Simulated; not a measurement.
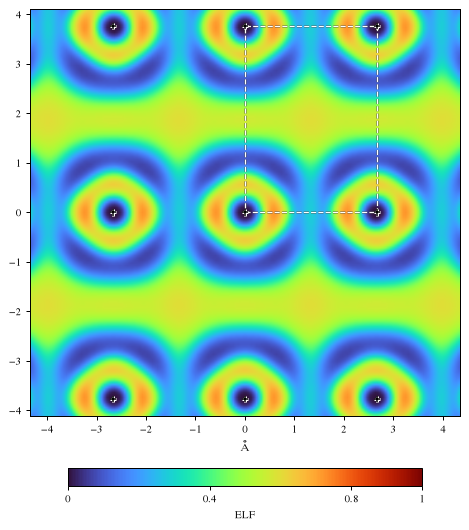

The ELF on a plane through atoms (crosses mark nuclei in the plane).

Method: DFT, r2SCAN, plane waves (500 eV) with PAW, scalar-relativistic.

Candidates:
A. Ni, a = 2.76 Å, b = 2.76 Å, c = 2.76 Å, α = 90.00°, β = 90.00°, γ = 90.00°. Space group Im-3m; set up as Ni, bcc; a generated structure, not necessarily the stable one; a base cell at its own volume; spin-polarised.
B. Cr, a = 3.95 Å, b = 3.95 Å, c = 2.39 Å, α = 90.00°, β = 90.00°, γ = 120.00°. Space group P6/mmm; set up as Cr, omega (AlB2-type); a generated structure, not necessarily the stable one; changed on purpose from its base cell (volume × 0.88); computed pressure about 24 GPa in this cell; spin-polarised.
C. Ti, a = 2.67 Å, b = 2.67 Å, c = 2.67 Å, α = 90.00°, β = 90.00°, γ = 90.00°. Space group Pm-3m; set up as Ti, simple cubic; a generated structure, not necessarily the stable one; changed on purpose from its base cell (volume × 1.04); computed pressure about −3 GPa in this cell; computed without spin polarisation.

**Which system is this?**

Candidate C: Ti on the (101) plane of the conventional cell, which holds Ti. Ti–Ti (2.67 Å): the ELF is about 0.30 at the midpoint; no localised pair shows between them.

Timing: 3 timed runs behind this (r2SCAN equation of state) needed 4.7 s to 1.8 min of wall time each, on one thread of Intel Xeon Platinum 8259CL (Skylake/Cascade Lake). Launch command: `dft run input.yaml --threads 1 --pin off --max-ram 3584MiB --backend cpu --events-out ev --progress --plain --runs-dir out`. The hosts were shared, so the times are rough. The program was a development build.
